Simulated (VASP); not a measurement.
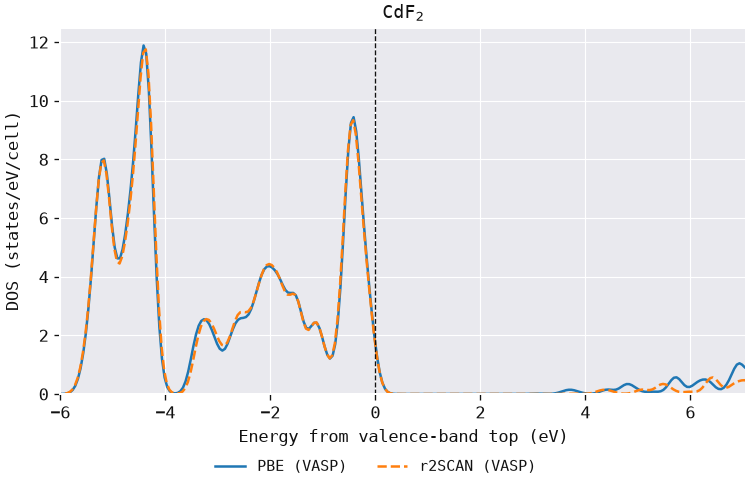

Total densities of states of CdF2, space group Fm-3m, 3 atoms in the cell, fluorite type, by two methods on the same cell. The curves are built from the levels of the k mesh with Gaussians 0.3 eV wide, which also blur the band edges. Each is counted from its own valence-band top.

**What changes from one method to the other?**

PBE (VASP) gives a gap of 3.07 eV and r2SCAN (VASP) gives a gap of 3.75 eV.

Settings. PBE (VASP): DFT, PBE, plane waves, PAW, 8×8×8 k mesh, 520 eV cutoff, Fermi-Dirac smearing of 0.02 eV (VASP). r2SCAN (VASP): DFT, r2SCAN, plane waves, PAW, 8×8×8 k mesh, 520 eV cutoff (VASP 6.6.1).

Run times: of two timed runs behind this (inputs of 3 atoms), the shorter took 22 s of wall time and the longer 85 s, on one MPI rank of Intel Xeon Platinum 8488C. The hosts were shared, so the times are rough.
